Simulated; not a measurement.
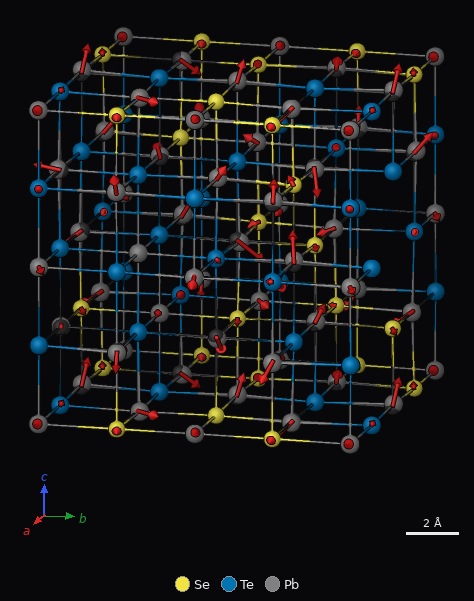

This is a relaxation of solid Se$_{12}$Te$_{20}$Pb$_{32}$ (a generated structure, set up in P1). The starting structure is drawn faded, the final one solid; red arrows show the displacements, 10 times their true length.

A ball-and-stick model of the cell of the calculation (origin shifted), seen slightly off an axis.

Level of theory: DFT, PBEsol, PAW, plane waves. Set-up: plane-wave cutoff 420 eV; k-point mesh 1 × 1 × 1; mesh shifted by (0.25, 0.25, 0.25); no spin polarisation; cell relaxed at fixed shape; force threshold 0.03 eV/Å; at most 80 steps.

**Which element moves most?**

Lead: up to 0.16 Å, against 0.08 Å for tellurium.

**What happened in the run?**

The energy falls by 16.0 meV per atom in 4 geometry steps. The largest force component goes from 0.61 to 0.0093 eV/Å. Pressure: 0.43 GPa at the start and 0.00 GPa at the end. The largest moves relative to the cell, 0.16 Å, are those of Pb atoms. Largest moves by element: Pb 0.16 Å, Te 0.08 Å, Se 0.07 Å. The volume changes by +0.5 %, with a = b = c 12.622 → 12.642 Å (+0.2 %). Among the contacts that change: Pb–Te 3.106 → 3.257 Å, Pb–Se 3.218 → 3.076 Å, Pb–Se 3.199 → 3.060 Å, Pb–Te 3.134 → 3.268 Å. Among the angles between lasting bonds that change: Pb–Se–Pb 89.1° → 93.9°, Pb–Te–Pb 88.3° → 93.0°, Pb–Te–Pb 91.0° → 86.3°. The space group stays P1 (No. 1).

Timing: the run behind this (64 atoms in its input) took 8 s of wall time on one NVIDIA GB200 GPU, with 8 threads of Arm Neoverse V2. Launch command: `dft run in.yaml --threads 8 --pin off --max-ram 118750MiB --runs-dir r --events-out ev --progress --plain --backend cuda --devices 0, --max-vram 170GiB`. The host was shared with other jobs. The program was a development build.
